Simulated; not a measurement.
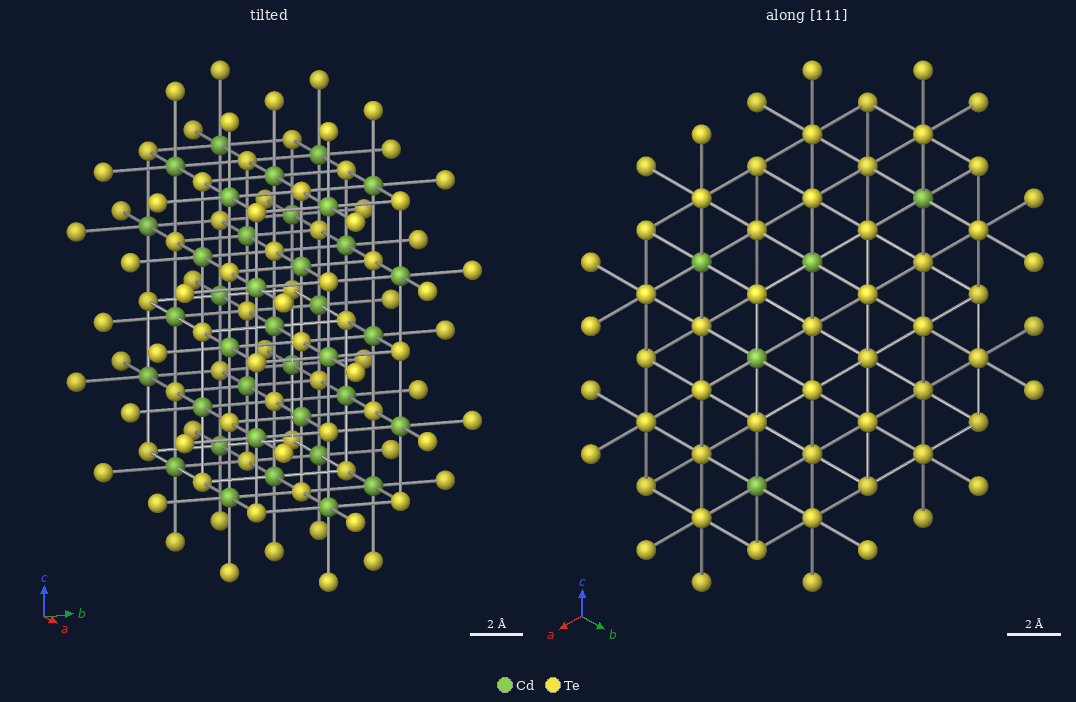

The image is a ball-and-stick drawing of a crystal, viewed slightly off an axis and along [111]. The solid box is one conventional unit cell, and 2×1×2 cells are shown. A few atoms beyond the faces are included. Cell: a = 5.996 Å, b = 5.996 Å, c = 5.996 Å, α = 90.00°, β = 90.00°, γ = 90.00°.

The structure is one of CdTe. Its lattice is face-centred cubic, its space group Fm-3m (No. 225). The arrangement is known as rock salt (NaCl type). With Z = 4, the cell contains 4 Cd, 4 Te. Cd bonds to six Te in an octahedral arrangement at about 3.0 Å. The coordination shell of Te holds six Cd in an octahedral arrangement at about 3.0 Å. The bonds build a three-dimensional framework.

The structure was taken from a structure type known for this compound. Earlier steps of the study may have refined or changed the cell and positions. It went into a calculation with the program.

Run time: the PBEsol elastic-constant run behind this (2 atoms in its input) took 9.7 s (wall time) on 4 threads (processor not recorded). The program was a development build.
